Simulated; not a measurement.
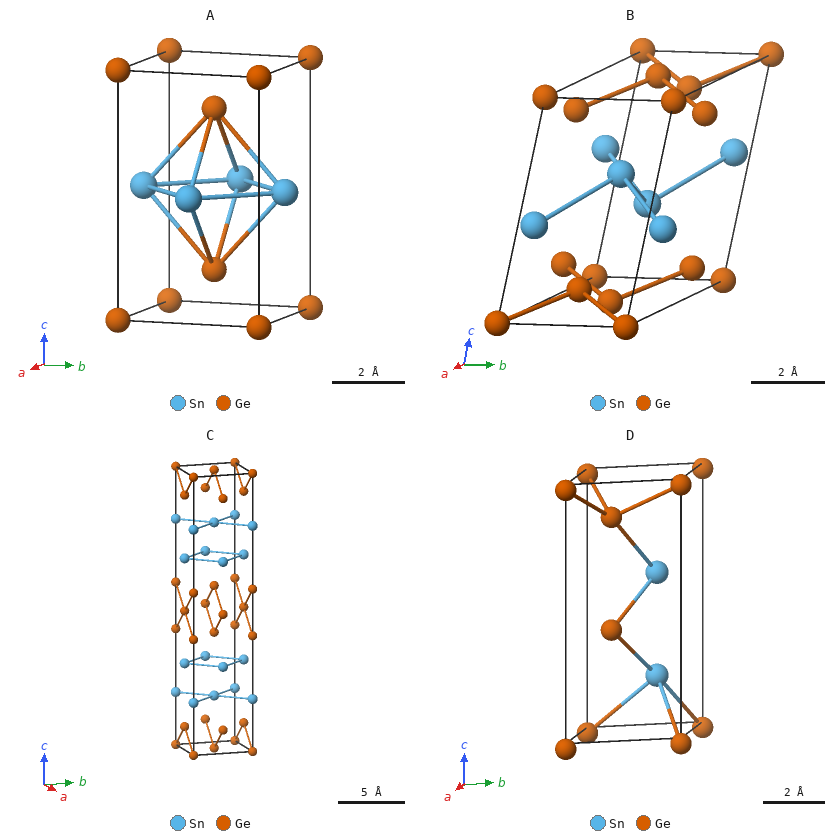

Four structures of Sn2Ge3, each relaxed to rest (conventional cells in solid outline, small ones repeated, each panel with its own scale). Method: DFT PBE, scalar-relativistic, plane waves, PAW, without spin polarisation.

Give the type and space group of each panel.

Answer. A: 5 atoms a cell on a primitive tetragonal lattice, P4/mmm; B: 10 atoms a cell on a base-centred monoclinic lattice, C2/m; C: 20 atoms a cell on a face-centred orthorhombic lattice, Fmmm; D: 5 atoms a cell on a primitive hexagonal lattice, P3m1.

Rank them by energy, lowest first.

Answer. D, then B (+38 meV/atom), C (+53 meV/atom) and A (+221 meV/atom), energies at zero smearing.

Collect the results in a table.

Answer.
| panel | structure | E − E(lowest) (meV/atom) | volume (Å³/atom) | gap (eV) |
| --- | --- | --- | --- | --- |
| D | P3m1 | 0 | 24.2 | metal |
| B | C2/m | 38 | 22.8 | metal |
| C | Fmmm | 53 | 22.9 | metal |
| A | P4/mmm | 221 | 25.0 | metal |

Some of these may be structure types tried for this composition rather than known phases, and the most stable form need not be among them. Gaps are taken on the k-mesh, the band path or extra points of each run.

Timing: 4 timed runs behind this (PBE cell relaxation; inputs of 5 atoms) took 3.5 to 4.8 min of wall time each, on one thread of various AMD EPYC, Arm Neoverse and Intel Xeon processors. Launch command: `dft run input.yaml --threads 1 --pin off --max-ram 2560MiB --backend cpu --events-out ev --progress --plain --runs-dir out`. The hosts were shared, so the times are rough. The program was a development build.
